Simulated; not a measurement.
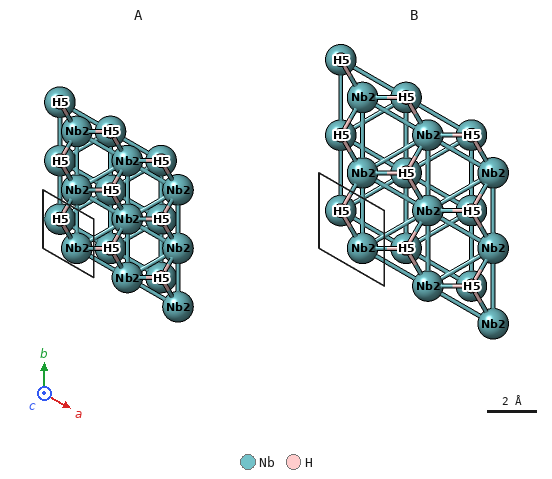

Two geometries of a crystal of NbH$_{2}$ (built on the 2H molybdenite_194 type) (coarse preliminary run), drawn at one scale. One is the start of a relaxation, the other its converged end. The picture is a ball-and-stick view of the cell of the calculation, repeated 3 × 3 × 1 with one cell outlined, seen along the c axis.

Theory: DFT r2SCAN, scalar-relativistic, plane waves, PAW. Set-up: plane-wave cutoff 500 eV; k-point mesh 12 × 12 × 2; occupations gaussian; smearing width 0.1 eV; no spin polarisation; cell and atoms relaxed; force threshold 0.04 eV/Å; at most 70 steps.

Question: Which geometry has the lower energy?

Answer: Structure B is the relaxed one. Case: 2H molybdenite type (P6_3/mmc, No. 194). The largest moves relative to the cell, 0.21 Å, are those of H atoms. Nb stays in place. The volume changes by +2.7 %, with a = b 2.392 → 3.087 Å (+29.1 %), c 9.303 → 5.737 Å (−38.3 %). Some distances before and after: H–Nb 3.512 → 1.956 Å, Nb–Nb 2.392 → 3.087 Å, H–Nb 1.790 → 2.002 Å. New near contacts form: H–Nb (3.51 → 1.96 Å). Bond angles that change, for instance: Nb–H–Nb 83.8° → 100.9°. The space group stays P6_3/mmc (No. 194). After 16 accepted moves (19 points after the start) the energy has fallen by 1422 meV per atom. The largest force component goes from 3.3 to 0.003 eV/Å. Pressure: 108.37 GPa at the start and 0.13 GPa at the end. The line search rejected the trial step at point 15 of the run, counted from 0. At 2 points the geometry stayed and the basis and grid were re-selected for the new cell (energy shift of 10.7 meV per atom at most each time). Cost: 2.1 min on 1 thread of Arm Neoverse V1, on a shared host, peak memory 0.45 GiB.
